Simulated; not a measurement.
## HfSi3: single-point calculation

- system: HfSi3 (Fm-3m, 4 atoms in the cell)
- method: DFT PBE, scalar-relativistic, plane waves, PAW, no spin polarisation

The structure was made by a generator, so it may or may not be a known phase. Figures and captions count atoms from 1; the log counts them from 0 in places.

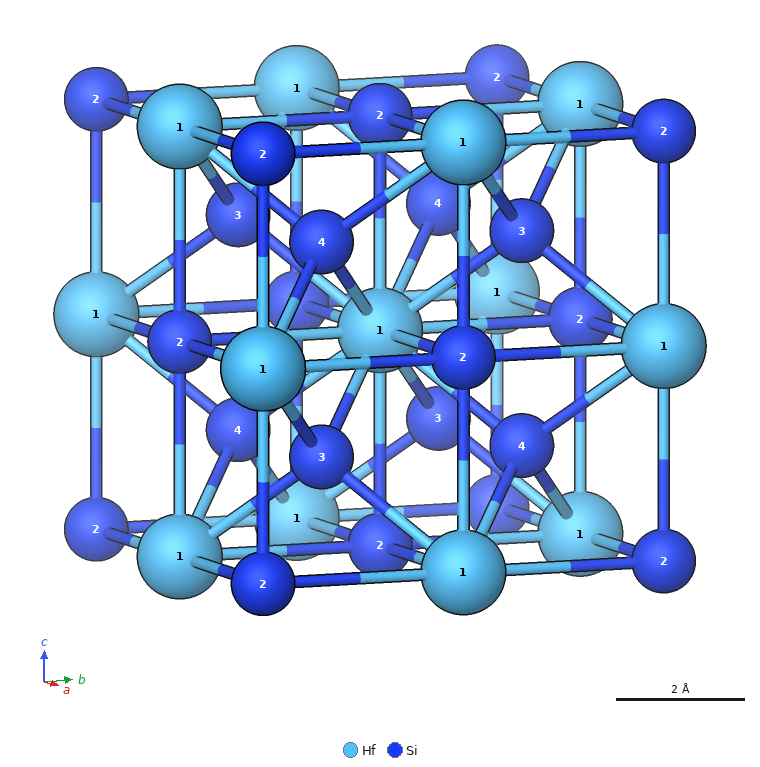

Figure 1. The structure (ball-and-stick view of the cell 4 times as large as that of the calculation, set on its symmetry axes, seen slightly off an axis; atoms are numbered from 1 in the order of the input). An atom can appear more than once, as a periodic image.

**Input file**
```yaml
crystal:
  lattice:
    - [0.0, 3.39338618, 3.39338618]
    - [3.39338618, 0.0, 3.39338618]
    - [3.39338618, 3.39338618, 0.0]
  atoms:
    - { symbol: Hf, position: [0.5, 0.5, 0.5] }
    - { symbol: Si, position: [0.0, 0.0, 0.0] }
    - { symbol: Si, position: [0.75, 0.75, 0.75] }
    - { symbol: Si, position: [0.25, 0.25, 0.25] }
basis:
  ecutwfc: 420
kpoints:
  mp_grid: { grid: [4, 4, 4] }
hamiltonian:
  xc: pbe
scf:
  occupations: { method: gaussian, width: 0.1 }
  lower_state_search: "off"
output:
  forces: true
  stress: true
  eigenvalues: true
```

Run on 1 thread of Intel Xeon @ 2.50GHz (Skylake/Cascade Lake), 189 GiB of memory available, shared host.

Launched with:
```bash
dft run input.yaml --threads 1 --pin off --max-ram 2560MiB --backend cpu --events-out ev --progress --plain --runs-dir out
```

**Log**
```
Engine: dft, x86_64-unknown-linux-gnu
Pseudopotentials: kind: paw
Pseudopotential: Hf, paw, valence charge 26, recommended cutoff 420 eV (normal), Hf.paw
Pseudopotential: Si, paw, valence charge 4, recommended cutoff 420 eV (normal), Si.paw
Functional definition: PBE
  parameter kappa = 0.804
  parameter beta = 0.06672455060314922
  exchange = pbe_x(kappa = kappa, mu = beta*pi^2/3)
  correlation = pbe_c(beta = beta)
Crystal: 4 atoms, lattice volume = 78.150 Å³
Basis set: ecut = 420 eV, 1471 PW (Γ), exchange–correlation on 72×72×72 points (8 copies of the dense FFT grid, shifted against one another)
Bands: 23, of which v1, the nominal top of the filled ones, is band 19 counted from 1 (18 counted from 0)
Symmetry: 48 space group operations
Space group: Fm-3m (ITA 225), of the structure as read, at distance tolerance 4.3e-5 Å
k-points: 8 of 64
Non-local potential: Hf, projectors of the file, l = 0: 3, l = 1: 2, l = 2: 2, l = 3: 3
Non-local potential: Si, projectors of the file, l = 0: 2, l = 1: 2, l = 2: 2
PAW form: soft (Blöchl's): semilocal exchange-correlation on the pseudo side does not see the compensation charge
PAW one-centre angular grid: Hf, 590 points (default); XC on 64 Gauss nodes
PAW one-centre angular grid: Si, 110 points (default); XC on 64 Gauss nodes
Initial density: superposition of atomic densities (neutral atoms: chi_scale 0, normalization atom), corrected by the library's trained network
Initial wavefunctions: pseudopotential atomic-orbital guess
Functional: x = pbe(κ = 0.804, μ = 0.2195149727645171), c = pbe(β = 0.06672455060314922)
SCF iter   1: F=—  HF=-17627.150454 eV  |F-HF|=—  |Δ(HF+E_count)|=         —  Δρ=3.64e-3  dr2=1.86e-2  ethr=1.77e-3  ⟨swp⟩=5.5  Hψ=791  notcnv=0
preconditioner: auto → Kerker (q_TF=auto, 2.419 Å⁻¹)  [metal: Δε(μ)=0.027 eV  Ē_g=9.583 eV  σ=0.100 eV  W_gap=0.15  n_scr=14 (ndim 8)  ℏωp=23.0 eV  f_vac=0.000  D(μ)=4.26/eV (n_scr^D=50)]
SCF iter   2: F=—  HF=-17627.148519 eV  |F-HF|=—  |Δ(HF+E_count)|=   1.93e-3  Δρ=1.69e-3  dr2=3.02e-3  ethr=4.91e-5  ⟨swp⟩=1.4  Hψ=262  notcnv=0
SCF iter   3: F=—  HF=-17627.148405 eV  |F-HF|=—  |Δ(HF+E_count)|=   1.14e-4  Δρ=4.08e-4  dr2=1.38e-4  ethr=7.96e-6  ⟨swp⟩=2.0  Hψ=308  notcnv=0
SCF iter   4: F=—  HF=-17627.148314 eV  |F-HF|=—  |Δ(HF+E_count)|=   9.07e-5  Δρ=2.72e-4  dr2=5.88e-5  ethr=3.62e-7  ⟨swp⟩=2.0  Hψ=342  notcnv=0
SCF iter   5: F=—  HF=-17627.148311 eV  |F-HF|=—  |Δ(HF+E_count)|=   3.38e-6  Δρ=4.75e-5  dr2=1.76e-6  ethr=1.55e-7  ⟨swp⟩=2.1  Hψ=243  notcnv=0
SCF iter   6: F=—  HF=-17627.148311 eV  |F-HF|=—  |Δ(HF+E_count)|=   1.60e-7  Δρ=1.23e-5  dr2=8.63e-8  ethr=2.63e-10  ⟨swp⟩=3.6  Hψ=852  notcnv=0
SCF iter   7: F=-17627.148311 eV  HF=-17627.148311 eV  |F-HF|=6.26e-10  |Δ(HF+E_count)|=   1.72e-8  Δρ=1.95e-6  dr2=2.33e-9  ethr=2.27e-10  ⟨swp⟩=4.0  Hψ=630  notcnv=0
SCF 1 converged in 7 iterations: F = -17627.148311 eV  dr2 = 2.33e-9
  greatest PAW one-centre occupation: 0.998 electrons in one spin orbital (limit 2), on the Hf atom at site 0 (counted from 0), in its partial waves of l = 0
SCF converged after 7 iterations
Free energy (F): -17627.148311 eV
Harris-Foulkes:  -17627.148311 eV  (|F-HF|=6.26e-10)
Internal energy: -17627.124992 eV  (E = F + TS)
E sigma→0 (E₀):  -17627.136651 eV
Entropy (-TS):   -0.023319 eV (-5.830 meV/atom)
Fermi energy:    11.120479 eV
--- Per-component energies (eV) ---
  E_band       = -136.541163
  E_kinetic    = 532.043572
  E_local      = -7199.669404  (includes V_loc(G=0)·N_el)
  E_nonlocal   = -1168.197685
  E_hartree    = 3340.182495
  E_xc         = -462.140984
  E_vxc        = -401.603670  (∫ρ·V_xc dr)
  E_paw        = -8462.068379  (= ΣΔE_a)
  E_vpaw       = 1420.519112  (= ΣTr[D̂ρ^β])
  E_aug_tail   = 0.000021  (compensation charges beyond the density's cutoff)
  E_ewald      = -4207.274628
  E_smearing   = -0.023319  (= −TS)
  E_closure    = -0.000000  (closes the sum)
  Σ components = -17627.148311   (vs F -17627.148311, Δ=0.00e0)
--- Forces (eV/Å), atoms counted from 1 ---
  atom   1  Hf     0.00000000    -0.00000000     0.00000000
  atom   2  Si    -0.00000000     0.00000000     0.00000000
  atom   3  Si    -0.00000000     0.00000000     0.00000000
  atom   4  Si     0.00000000    -0.00000000    -0.00000000
  max |Σ_I F_I| component: 3.70e-17 eV/Å
--- Stress (GPa, compression-positive) ---
       -9.858569       0.000000      -0.000000
        0.000000      -9.858569       0.000000
        0.000000      -0.000000      -9.858569
  P = ⅓ Tr σ = -9.8586 GPa (-98.586 kbar)
--- Band table (eV; the first three rows and the last of 8) ---
  k-point 0: bands = ["-51.5955", "-20.2068", "-20.2068", "-20.2068", "-1.5873", "-1.5873", "-1.5873", "-1.5709", "-1.5709", "-1.5709", "-1.5681", "-0.2651", "6.6339", "7.8323", "7.8323", "7.8323", "8.2183", "9.7191", "9.7191", "9.7191", "11.0029", "11.0029", "13.2786"]
  k-point 1: bands = ["-51.5954", "-20.2120", "-20.2076", "-20.2076", "-1.5879", "-1.5865", "-1.5865", "-1.5721", "-1.5721", "-1.5708", "-1.5659", "0.3500", "4.5757", "6.7619", "7.6953", "7.6953", "9.3746", "9.3746", "9.7899", "11.1338", "12.0112", "12.0112", "12.9045"]
  k-point 2: bands = ["-51.5954", "-20.2171", "-20.2083", "-20.2083", "-1.5885", "-1.5857", "-1.5857", "-1.5732", "-1.5732", "-1.5708", "-1.5637", "1.8098", "2.3820", "6.4228", "7.4261", "7.4261", "9.0646", "9.9459", "9.9459", "11.1948", "11.1948", "13.7158", "14.5110"]
  k-point 7: bands = ["-51.5954", "-20.2137", "-20.2137", "-20.2107", "-1.5865", "-1.5865", "-1.5859", "-1.5731", "-1.5731", "-1.5729", "-1.5622", "2.9115", "3.2849", "3.2849", "5.6297", "8.9903", "8.9903", "10.6765", "11.0415", "11.1708", "12.9553", "13.6247", "13.6247"]
```

**Results in brief**

```tsv
quantity	value
outcome	converged
space group (tolerance 0.01 Å)	Fm-3m (225)
electrons treated	38
free energy	−17627.1483 eV
Fermi energy	11.120 eV
gap on the k-point mesh	none (metallic)
pressure	−9.86 GPa
largest force (length of the vector)	under 0.001 eV/Å
wall time	3.3 s
peak memory	0.35 GiB
```

**Remarks**

Spin–orbit coupling is left out, which matters for Hf. The cell is under a tension of 9.9 GPa at this level, so it is not at its volume of zero pressure.
